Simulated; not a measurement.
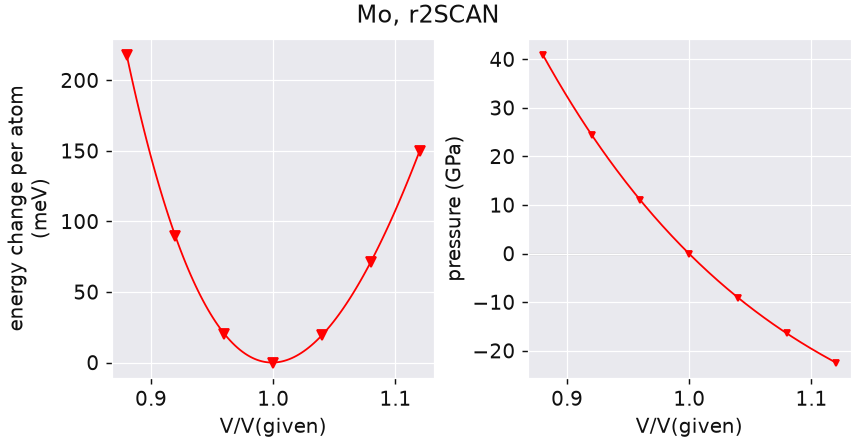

The figure shows the energy change per atom and pressure against V/V(given) for Mo, space group P6_3/mmc (No. 194).

The given structure:
```yaml
crystal:
  lattice:
    - [2.73844, 0.00000, 0.00000]
    - [-1.36922, 2.37156, 0.00000]
    - [0.00000, 0.00000, 4.91911]
  atoms:
    - { symbol: Mo, position: [0.33333, 0.66667, 0.25000] }
    - { symbol: Mo, position: [0.66667, 0.33333, 0.75000] }
```

Computed with an electronic-structure code: plane-wave DFT, scalar-relativistic PAW made under PBE with cores redone for the functional, no dispersion; the given relaxed cell is scaled uniformly, energy at zero smearing counts from the unscaled cell, pressure at the given Fermi-Dirac smearing is positive in compression. Level: r2SCAN, no spin polarisation.

wave cutoff 500 eV; smearing width 0.1 eV; k mesh 15×15×7.

V(given) is 15.97 Å³/atom.

### Give the fitted equation-of-state parameters.

A third-order Birch–Murnaghan fit gives V0 = 15.96 Å³/atom, B0 = 250 GPa and B′ = 4.0.

### What does the pressure do across the range?

It falls from 40.98 GPa at V/V(given) 0.88 to −22.43 GPa at 1.12, and changes sign near 1.00.

Run times: 7 timed runs behind this (r2SCAN equation of state; inputs of 2 atoms) took 7.4 to 16 s of wall time each (median 9.2 s), on one thread of Intel Xeon Platinum 8259CL (Skylake/Cascade Lake). The hosts were shared with other jobs. The program was a development build.
